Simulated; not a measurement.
**Wannier-function calculation, with input and output: InAs**

InAs (Fm-3m, 2 atoms in the cell), computed with maximally localised Wannier functions of PBE bands, plane waves, PAW, no spin polarisation.

The structure was built on a prototype by a generator. The geometry comes from this level: r2SCAN. It belongs to a series of runs on one base structure; here: anion s p. Figures and captions count atoms from 1; the log counts them from 0 in places.

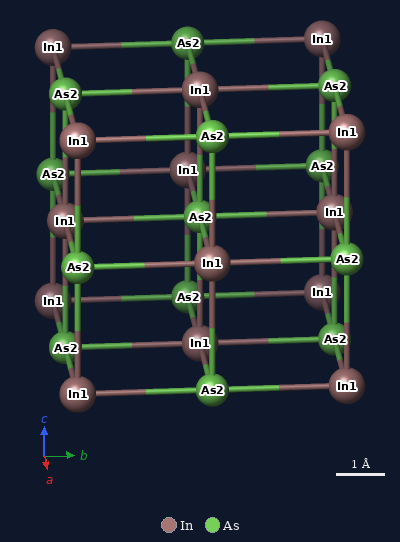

*The structure (ball-and-stick view of the cell 4 times as large as that of the calculation, set on its symmetry axes, seen at an oblique angle; atoms are numbered from 1 in the order of the input). An atom can appear more than once, as a periodic image.*

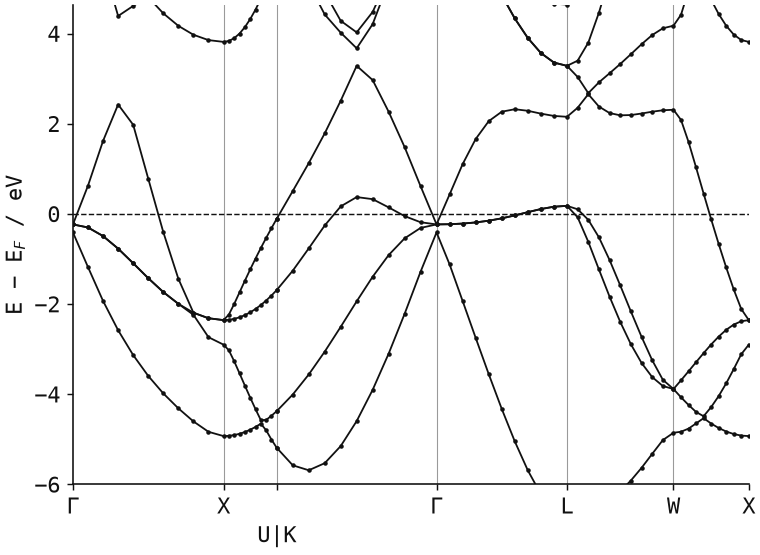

*Band structure along Γ–X–U|K–Γ–L–W–X, with energies from the Fermi level.*

Bands cross the Fermi level: a metal at this level of theory.

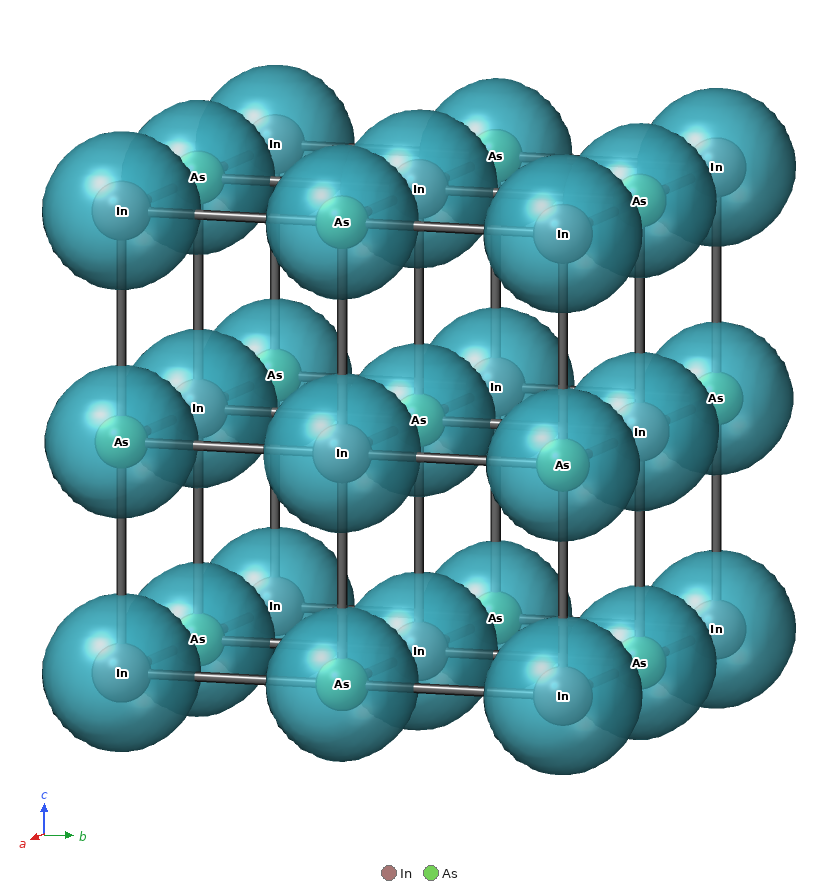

*Isosurface of the valence pseudo-density at 0.6 e/Å³ (cyan), seen slightly off an axis. Sticks mark near contacts. The outline is the cell set on symmetry axes.*

At this value the density breaks into separate islands; it holds about 75 % of the electrons treated as valence (semicore included). It is pinched off along the In–As (2.84 Å) contacts. On the grid the lowest density along these lines, outside the cores, is 0.27 e/Å³ (In–As, 2.84 Å). The plotted fields are those of the smooth pseudo-waves, so they aren't physical inside the PAW spheres.

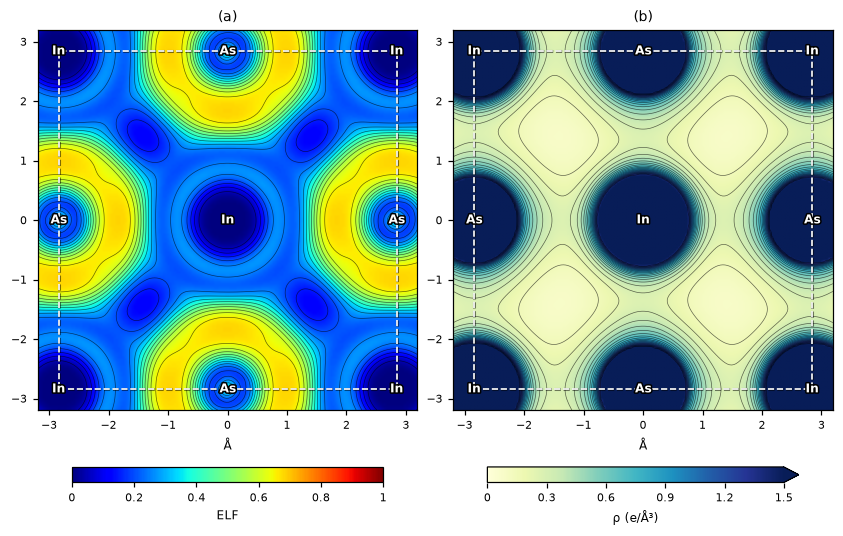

*(a) electron localisation function; (b) valence electron density on the (100) plane of the conventional cell.*

The section cuts through In and As sites. In–As (2.84 Å): ρ at the midpoint is about 0.28 e/Å³; the ELF peaks at about 0.70 in the valence shell of As, 1.0 Å from its nucleus, and drops to about 0.20 between the two atoms. Away from the nuclei the density in this plane falls to 0.08 e/Å³ at its lowest.

These pictures come from the run below.

## Input
```yaml
crystal:
  lattice:
    - [0.0, 2.8414337288, 2.8414337288]
    - [2.8414337288, 0.0, 2.8414337288]
    - [2.8414337288, 2.8414337288, 0.0]
  atoms:
    - { symbol: In, position: [0.0, 0.0, 0.0] }
    - { symbol: As, position: [0.5, 0.5, 0.5] }
kpoints:
  mp_grid: { grid: [6, 6, 6] }
  band_path:
    path:
      - [[0.0, 0.0, 0.0], [0.5, -4.283875077723e-35, 0.5], [0.625, 0.25, 0.625]]
      - [[0.375, 0.375, 0.75], [0.0, 0.0, 0.0], [0.5, 0.5, 0.5], [0.5, 0.25, 0.75], [0.5, -4.283875077723e-35, 0.5]]
    npoints: 10
hamiltonian:
  xc: pbe
scf:
  occupations: { method: fermi_dirac, width: 0.02 }
  n_extra_bands: 6
output:
  forces: false
  stress: false
  eigenvalues: true
  wannier:
    kmesh: [8, 8, 8]
    projections: [{ species: As, l: s, shell: 4 }, { species: As, l: p, shell: 4 }]
    minimise: true
    write_hr: true
    conv_tol: 1.0e-08
    max_iter: 3000
  write_density: true
  write_potential: true
  elf: true
  volumetric_format: npy
```

## File wannier.win
```
! dft wannier90 interface
! projections by site (counted from 0) and shell: 1 4S, 1 4P
! states of the run's bands (counted from 1): 11-11, combinations of 12-15
! their least projectability: 0.7845
num_bands = 4
num_wann  = 4
num_iter  = 2000
conv_tol = 1e-8
conv_window = 5
guiding_centres = true
write_hr = true

begin unit_cell_cart
Ang
                      0.0             2.8414337288             2.8414337288
             2.8414337288                      0.0             2.8414337288
             2.8414337288             2.8414337288                      0.0
end unit_cell_cart

begin atoms_frac
In                       0.0                      0.0                      0.0
As                       0.5                      0.5                      0.5
end atoms_frac

mp_grid = 8 8 8
```

Run as:
```bash
dft run input.yaml --threads 4 --pin off --max-ram 3686MiB --backend cpu --events-out ev --progress --plain --runs-dir out
```

## The program's output
```
scf.n_extra_bands = 6 over 14 filled bands (N_el = 28.0): the run solves 20 bands
Engine: dft, aarch64-unknown-linux-gnu
Pseudopotentials: kind: paw
Pseudopotential: In, paw, valence charge 13, recommended cutoff 420 eV (normal), In.paw
Pseudopotential: As, paw, valence charge 15, recommended cutoff 420 eV (normal), As.paw
Functional definition: PBE
  parameter kappa = 0.804
  parameter beta = 0.06672455060314922
  exchange = pbe_x(kappa = kappa, mu = beta*pi^2/3)
  correlation = pbe_c(beta = beta)
Crystal: 2 atoms, lattice volume = 45.882 Å³
Basis set: ecut = 420 eV, 893 PW (Γ)
Bands: 20, of which v1, the nominal top of the filled ones, is band 14 counted from 1 (13 counted from 0)
Symmetry: 48 space group operations
Space group: Fm-3m (ITA 225), of the structure as read, at distance tolerance 3.6e-5 Å
k-points: 16 of 216
Non-local potential: In, projectors of the file, l = 0: 2, l = 1: 2, l = 2: 2, l = 3: 2
Non-local potential: As, projectors of the file, l = 0: 2, l = 1: 2, l = 2: 3, l = 3: 1
PAW form: soft (Blöchl's): semilocal exchange-correlation on the pseudo side does not see the compensation charge
PAW one-centre angular grid: In, 590 points (default); XC on 64 Gauss nodes
PAW one-centre angular grid: As, 590 points (default); XC on 64 Gauss nodes
Initial density: superposition of atomic densities (neutral atoms: chi_scale 0, normalization atom), corrected by the library's trained network
Initial wavefunctions: pseudopotential atomic-orbital guess
Functional: x = pbe(κ = 0.804, μ = 0.2195149727645171), c = pbe(β = 0.06672455060314922)
SCF iter   1: F=—  HF=-10454.084134 eV  |F-HF|=—  |Δ(HF+E_count)|=         —  Δρ=2.39e-3  dr2=5.57e-3  ethr=1.77e-3  ⟨swp⟩=6.0  Hψ=1540  notcnv=0
preconditioner: auto → none  [insulator: Δε(μ)=0.054 eV  Ē_g=16.589 eV  σ=0.020 eV  W_gap=0.56  n_scr=14 (ndim 8)  ℏωp=23.3 eV  f_vac=0.000  D(μ)=2.82/eV (n_scr^D=26)  ε∞_Penn≈3.0]
SCF iter   2: F=—  HF=-10454.081144 eV  |F-HF|=—  |Δ(HF+E_count)|=   2.99e-3  Δρ=1.09e-3  dr2=3.52e-4  ethr=1.99e-5  ⟨swp⟩=2.8  Hψ=670  notcnv=0  defer=22
SCF iter   3: F=—  HF=-10454.081072 eV  |F-HF|=—  |Δ(HF+E_count)|=   7.19e-5  Δρ=3.11e-4  dr2=3.40e-5  ethr=1.26e-6  ⟨swp⟩=2.6  Hψ=554  notcnv=0  defer=22
SCF iter   4: F=—  HF=-10454.081091 eV  |F-HF|=—  |Δ(HF+E_count)|=   1.90e-5  Δρ=1.18e-4  dr2=4.35e-6  ethr=1.21e-7  ⟨swp⟩=2.0  Hψ=351  notcnv=0  defer=22
SCF iter   5: F=—  HF=-10454.081096 eV  |F-HF|=—  |Δ(HF+E_count)|=   4.54e-6  Δρ=2.98e-5  dr2=3.15e-7  ethr=1.55e-8  ⟨swp⟩=2.0  Hψ=521  notcnv=0  defer=22
SCF iter   6: F=-10454.081096 eV  HF=-10454.081096 eV  |F-HF|=1.60e-10  |Δ(HF+E_count)|=   4.53e-8  Δρ=3.11e-6  dr2=4.84e-9  ethr=3.57e-10  ⟨swp⟩=6.8  Hψ=1233  notcnv=0
SCF 1 converged in 6 iterations: F = -10454.081096 eV  dr2 = 4.84e-9
  greatest PAW one-centre occupation: 0.999 electrons in one spin orbital (limit 2), on the As atom at site 1 (counted from 0), in its partial waves of l = 2
NSCF: frozen V_eff on 62 k-points
NSCF: frozen V_eff on 32 k-points
the Wannier pass solved 32 of the 512 points of its mesh, and has the states at the others by symmetry: states obtained by the crystal's operations at points that were solved too leave a residual of 3.32e-13 eV (read by the count's bands and the next), within 5.56e-6 eV
NSCF: frozen V_eff on 32 k-points
the Wannier pass solved 32 of the 512 points of its mesh, and has the states at the others by symmetry: states obtained by the crystal's operations at points that were solved too leave a residual of 2.85e-13 eV (read by the count's bands and the next), within 5.56e-6 eV
SCF converged after 6 iterations
Free energy (F): -10454.081096 eV
Harris-Foulkes:  -10454.081096 eV  (|F-HF|=1.60e-10)
Internal energy: -10454.077493 eV  (E = F + TS)
E sigma→0 (E₀):  -10454.079295 eV
Entropy (-TS):   -0.003602 eV (-1.801 meV/atom)
Fermi energy:    10.395397 eV
--- Per-component energies (eV) ---
  E_band       = -242.859367
  E_kinetic    = 345.939949
  E_local      = -2734.033249  (includes V_loc(G=0)·N_el)
  E_nonlocal   = -303.635090
  E_hartree    = 1349.109375
  E_xc         = -294.851831
  E_vxc        = -179.004625  (∫ρ·V_xc dr)
  E_paw        = -5989.528407  (= ΣΔE_a)
  E_vpaw       = -70.348604  (= ΣTr[D̂ρ^β])
  E_aug_tail   = 0.000034  (compensation charges beyond the density's cutoff)
  E_ewald      = -2827.078275
  E_smearing   = -0.003602  (= −TS)
  E_closure    = 0.000000  (closes the sum)
  Σ components = -10454.081096   (vs F -10454.081096, Δ=0.00e0)
--- Band table (eV; the first three rows and the last of 16) ---
  k-point 0: bands = ["-24.7643", "-24.7643", "-24.7575", "-24.7575", "-24.7575", "-3.9697", "-3.9697", "-3.9492", "-3.9492", "-3.9492", "-1.9738", "9.9849", "10.1625", "10.1625", "10.1625", "17.6157", "17.6157", "17.6157", "18.0775", "18.0775"]
  k-point 1: bands = ["-24.7642", "-24.7642", "-24.7574", "-24.7573", "-24.7573", "-3.9832", "-3.9832", "-3.9503", "-3.9352", "-3.9352", "-1.6627", "7.3755", "10.2176", "10.2176", "12.2089", "16.0746", "16.2433", "16.2433", "17.9839", "18.4477"]
  k-point 2: bands = ["-24.7639", "-24.7639", "-24.7572", "-24.7568", "-24.7568", "-4.0134", "-4.0134", "-3.9550", "-3.9034", "-3.9034", "-0.8354", "4.9091", "10.4102", "10.4102", "12.7002", "14.4310", "14.4310", "15.2728", "19.1074", "20.2783"]
  k-point 15: bands = ["-24.7645", "-24.7636", "-24.7575", "-24.7564", "-24.7558", "-4.2177", "-3.9657", "-3.9618", "-3.8965", "-3.8605", "0.7850", "5.7960", "5.9545", "7.1742", "11.2329", "15.7745", "16.2329", "18.8899", "20.5391", "22.3006"]
Wannier search: line search 1 of at most 3000: gauge-dependent spread (as the search counts it) 3.3548690 Å², largest recent change 3.6e-1 Å² and fall left 1.5e-3 Å² against conv_tol 1.0e-8 Å², 0 stops escaped
```

## File rho_z.tsv
```
# z_ang	rho[e/angstrom^3]
# format = dft-planar-average/11
# lattice	0.000000000	2.841433729	2.841433729
# lattice	2.841433729	0.000000000	2.841433729
# lattice	2.841433729	2.841433729	0.000000000
# sites	2
# site	49	0.000000000	0.000000000	0.000000000
# site	33	2.841433729	2.841433729	2.841433729
0.000000	8.674975e-1
0.148829	8.278322e-1
0.297659	7.231061e-1
0.446488	5.872137e-1
0.595318	4.560400e-1
0.744147	3.545546e-1
0.892976	2.929605e-1
1.041806	2.715072e-1
1.190635	2.920297e-1
1.339465	3.698146e-1
1.488294	5.308607e-1
1.637124	7.808272e-1
1.785953	1.062349e0
1.934782	1.255675e0
2.083612	1.255675e0
2.232441	1.062349e0
2.381271	7.808272e-1
2.530100	5.308607e-1
2.678929	3.698146e-1
2.827759	2.920297e-1
2.976588	2.715072e-1
3.125418	2.929605e-1
3.274247	3.545546e-1
3.423076	4.560400e-1
3.571906	5.872137e-1
3.720735	7.231061e-1
3.869565	8.278322e-1
```

## File wannier.spreads.toml
```
omega_i_ang2 = 10.404316618465174
omega_d_ang2 = 0.003160716694874535
omega_od_ang2 = 1.9003790537608973
omega_total_ang2 = 12.307856388920946
least_projectability = 0.7844892857264862
b_vectors_match_mmn = true
n_iter = 35
converged = true
rejected_fitted_steps = 1

[[wannier]]
r = [2.4836505088782688, 2.4836509700043274, 3.199216679746704]
spread = 3.07696333362631

[[wannier]]
r = [3.199216768448545, 3.1992167303765036, 3.19921654862231]
spread = 3.076963837648119

[[wannier]]
r = [2.4836511879152745, 3.1992164963127707, 2.48365054054621]
spread = 3.076964515177057

[[wannier]]
r = [3.199216449514373, 2.4836507275871984, 2.4836511441192393]
spread = 3.076964702469578

[[curvature_check]]
after_line_search = 9
omega_tilde_before_ang2 = 3.3515640960798643
krylov_steps = 49
lowest_ritz_value_ang2 = -3.6471375322949777
residual_ang2 = 6.506374305039975e-18
settled = true
first_negative_step = 3
curvature_along_ang2 = -0.396479296481855
angle_rad = 1.5707963267948966
omega_tilde_after_ang2 = 2.919362373352823
outcome = "escaped"

[[curvature_check]]
after_line_search = 35
omega_tilde_before_ang2 = 1.903539770455772
krylov_steps = 38
lowest_ritz_value_ang2 = 0.09037857567755717
residual_ang2 = 1.8472894897702464e-10
settled = true
outcome = "no-negative-curvature"
```

## Summary

| quantity | value |
| --- | --- |
| outcome | converged |
| space group (tolerance 0.01 Å) | Fm-3m (225) |
| electrons treated | 28 |
| free energy | −10454.0811 eV |
| total spread of the Wannier functions | 12.308 Å² |
| Fermi energy | 10.395 eV |
| band gap | none (metallic) |
| hardware | 4 threads of Arm Neoverse V1, 112 GiB of memory available, shared host |
| wall time | 3 s (CPU time 10 s) |
| peak memory | 0.45 GiB |

## Remarks

The program warns: the eigensolver left some states unconverged.
